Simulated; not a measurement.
**Run report: Ti6Pb5O15, single-point calculation (part 2 of 2)**

Continued. System: Ti6Pb5O15 (slab, 26 atoms in the cell). Method: DFT PBEsol, scalar-relativistic, plane waves, PAW, no spin polarisation; cutoff 420 eV, 6×6×1 k-mesh, Gaussian smearing of 0.05 eV. It belongs to a series of runs on one base structure; here: (1 1 1) slab cut from the bulk.

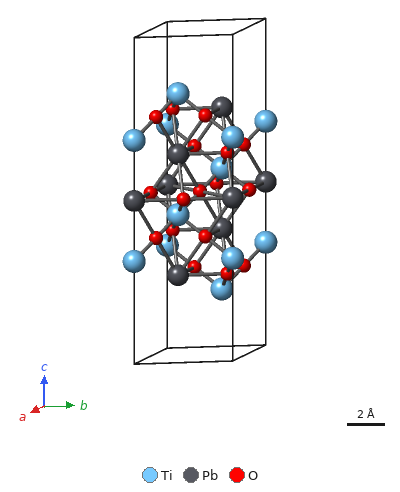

Fig. 1: The input geometry (ball-and-stick view of the cell of the calculation, with the vacuum cut short, seen slightly off an axis). An atom can appear more than once, as a periodic image.

The program's output, continued:
```
--- Per-component energies (eV) ---
  E_band       = -2933.230232
  E_kinetic    = 5673.650224
  E_local      = -254762.878512  (includes V_loc(G=0)·N_el)
  E_nonlocal   = 2521.311640
  E_hartree    = 124808.678126
  E_xc         = -2772.068875
  E_vxc        = -2799.093326  (∫ρ·V_xc dr)
  E_paw        = -59666.712559  (= ΣΔE_a)
  E_vpaw       = -3183.500819  (= ΣTr[D̂ρ^β])
  E_aug_tail   = 0.037100  (compensation charges beyond the density's cutoff)
  E_efield     = 0.000000  (sawtooth field / dipole correction)
  E_vefield    = 0.000000  (∫n·V_field dr)
  E_ewald      = 102151.373711
  E_core_change = 1.676207  (= ΣΔE_core)
  E_smearing   = -0.028484  (= −TS)
  E_closure    = -0.000000  (closes the sum)
  Σ components = -82044.961422   (vs F -82044.961422, Δ=0.00e0)
--- Forces (eV/Å), atoms counted from 1 ---
  atom   1  Ti     0.00000000    -0.00000000     5.23019166
  atom   2  Pb     0.00000000    -0.00000000     0.61183044
  atom   3  O      1.41745827    -0.81836992    -1.97095828
  atom   4  O     -1.41745827    -0.81836992    -1.97095828
  atom   5  O      0.00000000     1.63673983    -1.97095828
  atom   6  Ti     0.00000000    -0.00000000     0.43756895
  atom   7  Pb     0.00000000    -0.00000000     0.33093099
  atom   8  O      0.04435075    -0.02560591    -0.32560491
  atom   9  O     -0.04435075    -0.02560591    -0.32560491
  atom  10  O      0.00000000     0.05121183    -0.32560491
  atom  11  Ti     0.00000000    -0.00000000     0.34652183
  atom  12  Pb     0.00000000    -0.00000000     0.00000335
  atom  13  O     -0.00000077     0.00000045    -0.00000271
  atom  14  O      0.00000077     0.00000045    -0.00000271
  atom  15  O     -0.00000000    -0.00000089    -0.00000271
  atom  16  Ti    -0.00000000     0.00000000    -0.34650999
  atom  17  Pb    -0.00000000     0.00000000    -0.33093040
  atom  18  O     -0.04434802     0.02560434     0.32559732
  atom  19  O      0.04434802     0.02560434     0.32559732
  atom  20  O     -0.00000000    -0.05120868     0.32559732
  atom  21  Ti    -0.00000000     0.00000000    -0.43755357
  atom  22  Pb    -0.00000000     0.00000000    -0.61181935
  atom  23  O     -1.41745820     0.81836987     1.97095567
  atom  24  O      1.41745820     0.81836987     1.97095567
  atom  25  O     -0.00000000    -1.63673974     1.97095567
  atom  26  Ti    -0.00000000     0.00000000    -5.23016349
  max |Σ_I F_I| component: 3.17e-5 eV/Å
--- Band table (eV; the first three rows and the last of 7) ---
  k-point 0: bands = ["-54.4015", "-54.4015", "-54.0058", "-54.0058", "-53.8971", "-53.8952", "-30.8043", "-30.8043", "-30.8042", "-30.8042", "-30.7799", "-30.7799", "-30.4391", "-30.4391", "-30.4386", "-30.4386", "-30.4155", "-30.4148", "-30.3296", "-30.3296", "-30.3208", "-30.2978", "-30.2978", "-30.2891", "-15.6635", "-15.5139", "-15.1181", "-14.7867", "-14.7616", "-14.7616", "-14.7573", "-14.7573", "-14.4929", "-14.4929", "-14.4573", "-14.4305", "-14.4305", "-14.2916", "-14.2916", "-13.6569", "-13.6569", "-13.6478", "-13.6478", "-13.5684", "-13.5649", "-13.5219", "-13.5219", "-13.5174", "-13.5174", "-13.1685", "-13.1685", "-13.1169", "-13.1169", "-13.1117", "-13.0969", "-13.0969", "-13.0762", "-12.9880", "-12.9880", "-12.9630", "-12.9630", "-12.8006", "-12.7607", "-12.7607", "-4.9819", "-4.8338", "-4.6369", "-4.1588", "-3.8797", "-3.1730", "-3.1730", "-2.8315", "-2.8315", "-2.7622", "-2.5698", "-2.2695", "-2.2695", "-2.2646", "-2.0572", "-2.0572", "-1.9523", "-1.9523", "-1.7907", "-1.7907", "-1.7049", "-1.6452", "-1.6452", "-1.3083", "-1.2814", "-1.2720", "-1.2720", "-1.0617", "-0.4347", "-0.4347", "0.2294", "0.4540", "0.4540", "0.6755", "0.6767", "0.6767", "0.7252", "0.7826", "0.7957", "0.7957", "1.1094", "1.1206", "1.1206", "1.1630", "1.3182", "1.3182", "1.4392", "1.7782", "1.7782", "1.8305", "3.6669", "3.7287", "3.8971", "3.9116", "3.9116", "3.9405", "4.0789", "4.0789", "4.7728", "4.7728", "4.7753", "4.9986", "4.9986", "5.0538", "5.0538", "5.4478", "5.4478", "5.5202", "5.6668", "5.8275", "5.8275", "5.9784", "6.1498", "6.1498", "6.3655", "6.6768", "7.0102", "7.0102"]
  k-point 1: bands = ["-54.4015", "-54.4015", "-54.0058", "-54.0058", "-53.8970", "-53.8953", "-30.8044", "-30.8044", "-30.8043", "-30.8043", "-30.7800", "-30.7800", "-30.4392", "-30.4392", "-30.4389", "-30.4386", "-30.4155", "-30.4152", "-30.3299", "-30.3293", "-30.3222", "-30.2973", "-30.2960", "-30.2890", "-15.5823", "-15.4552", "-15.1021", "-14.8646", "-14.7866", "-14.7274", "-14.7235", "-14.7093", "-14.5032", "-14.4882", "-14.4623", "-14.4100", "-14.3472", "-14.2818", "-14.2540", "-13.6577", "-13.6547", "-13.6507", "-13.6443", "-13.5869", "-13.5833", "-13.5674", "-13.5642", "-13.5357", "-13.5311", "-13.1738", "-13.1700", "-13.1250", "-13.1204", "-13.1174", "-13.1141", "-13.1092", "-13.0912", "-13.0410", "-13.0100", "-12.9793", "-12.9608", "-12.8451", "-12.8153", "-12.7949", "-5.1449", "-5.0663", "-4.8272", "-4.6331", "-4.2532", "-2.9863", "-2.7934", "-2.6512", "-2.4912", "-2.4505", "-2.3243", "-2.2061", "-2.1621", "-2.1088", "-2.0898", "-2.0478", "-1.8280", "-1.8216", "-1.7806", "-1.6935", "-1.5870", "-1.5068", "-1.4401", "-1.3255", "-1.2585", "-1.1840", "-1.0020", "-0.6454", "-0.4107", "-0.3343", "0.1930", "0.2723", "0.3325", "0.4051", "0.4621", "0.5085", "0.5799", "0.7282", "0.7716", "0.8910", "0.9317", "1.0792", "1.1363", "1.1734", "1.2096", "1.2216", "1.3851", "1.5965", "1.6885", "1.8051", "3.7655", "3.8087", "3.8900", "4.0407", "4.0725", "4.1011", "4.1178", "4.2119", "4.7305", "4.8577", "4.8927", "4.9491", "5.0052", "5.1090", "5.1477", "5.3949", "5.4971", "5.5395", "5.7229", "5.8115", "5.8154", "5.9581", "6.0908", "6.1488", "6.3108", "6.6557", "6.9751", "6.9884"]
  k-point 2: bands = ["-54.4015", "-54.4015", "-54.0058", "-54.0058", "-53.8967", "-53.8956", "-30.8046", "-30.8046", "-30.8044", "-30.8044", "-30.7801", "-30.7801", "-30.4398", "-30.4395", "-30.4391", "-30.4388", "-30.4162", "-30.4152", "-30.3304", "-30.3291", "-30.3244", "-30.2965", "-30.2928", "-30.2891", "-15.3774", "-15.3082", "-15.0590", "-14.9536", "-14.8819", "-14.7519", "-14.6498", "-14.6472", "-14.4827", "-14.4577", "-14.3937", "-14.3652", "-14.2832", "-14.2354", "-14.1716", "-13.6736", "-13.6722", "-13.6619", "-13.6584", "-13.6502", "-13.6449", "-13.6428", "-13.6282", "-13.5448", "-13.5391", "-13.1880", "-13.1749", "-13.1744", "-13.1656", "-13.1525", "-13.1483", "-13.1312", "-13.1133", "-13.1027", "-13.0269", "-13.0089", "-12.9673", "-12.9560", "-12.9320", "-12.8364", "-5.4795", "-5.3764", "-5.0976", "-5.0644", "-4.7255", "-2.4968", "-2.4182", "-2.3900", "-2.2944", "-2.1744", "-2.1643", "-2.1160", "-2.0585", "-2.0083", "-1.7935", "-1.7509", "-1.6455", "-1.5302", "-1.5030", "-1.4305", "-1.3946", "-1.2705", "-1.1369", "-0.9864", "-0.9680", "-0.7039", "-0.5590", "-0.5200", "-0.3666", "-0.2470", "-0.2025", "-0.1830", "-0.0415", "0.1939", "0.2464", "0.3179", "0.4768", "0.6573", "0.7294", "0.7655", "0.8371", "0.9290", "1.0229", "1.1647", "1.1979", "1.2159", "1.3416", "1.4080", "1.5550", "1.8143", "3.8862", "3.9670", "3.9949", "4.0491", "4.2937", "4.3172", "4.4141", "4.4457", "4.6473", "4.7660", "4.9035", "4.9339", "4.9844", "5.1541", "5.2959", "5.2972", "5.5636", "5.6155", "5.7170", "5.7890", "5.8063", "5.8552", "5.9441", "6.1646", "6.2757", "6.4752", "6.5871", "6.9159"]
  k-point 6: bands = ["-54.4015", "-54.4015", "-54.0058", "-54.0058", "-53.8961", "-53.8961", "-30.8047", "-30.8046", "-30.8046", "-30.8046", "-30.7802", "-30.7801", "-30.4399", "-30.4399", "-30.4391", "-30.4391", "-30.4167", "-30.4152", "-30.3305", "-30.3276", "-30.3276", "-30.2947", "-30.2903", "-30.2903", "-15.1665", "-15.1456", "-14.9781", "-14.9781", "-14.9337", "-14.9337", "-14.6244", "-14.6244", "-14.4147", "-14.3629", "-14.3629", "-14.3618", "-14.2071", "-14.2071", "-14.2028", "-13.6929", "-13.6913", "-13.6818", "-13.6818", "-13.6638", "-13.6554", "-13.6379", "-13.6379", "-13.6243", "-13.6243", "-13.2015", "-13.2015", "-13.1777", "-13.1772", "-13.1614", "-13.1614", "-13.1600", "-13.1353", "-13.1353", "-13.0865", "-12.9969", "-12.9969", "-12.9779", "-12.9779", "-12.9745", "-5.5695", "-5.5695", "-5.2726", "-5.2726", "-5.1742", "-2.3076", "-2.2754", "-2.2754", "-2.1149", "-2.0782", "-2.0782", "-1.7927", "-1.6032", "-1.5825", "-1.5825", "-1.5344", "-1.5344", "-1.3542", "-1.2989", "-1.2989", "-0.9764", "-0.9764", "-0.9088", "-0.9031", "-0.5702", "-0.5510", "-0.5510", "-0.4619", "-0.4554", "-0.4554", "-0.2737", "-0.2737", "-0.2320", "-0.0556", "0.0625", "0.0625", "0.3505", "0.3645", "0.3645", "0.6549", "0.6811", "0.6811", "1.0770", "1.0770", "1.3004", "1.3004", "1.3956", "1.5618", "1.5618", "1.6121", "3.9911", "3.9911", "4.1886", "4.1886", "4.2212", "4.3058", "4.5843", "4.5843", "4.7262", "4.7262", "4.9731", "4.9823", "5.1578", "5.3432", "5.3432", "5.5970", "5.5970", "5.6455", "5.8189", "5.8189", "5.9241", "6.0211", "6.0211", "6.0582", "6.1318", "6.1318", "6.1803", "6.3037"]
```

Summary:

- outcome: converged
- electrons treated: 232
- free energy: −82044.9614 eV
- work function, top face: 3.63 eV
- work function, bottom face: 3.63 eV
- Fermi energy: 4.002 eV
- gap on the k-point mesh: none (metallic)
- work function (upper face): 3.63 eV
- largest force (length of the vector): 5.230 eV/Å
- hardware: 4 threads of Intel Xeon @ 2.50GHz (Skylake/Cascade Lake), 189 GiB of memory available, shared host
- wall time: 45 s (CPU time 2.8 min)
- peak memory: 2.1 GiB

Notes:

Spin–orbit coupling is left out, which matters for Pb.
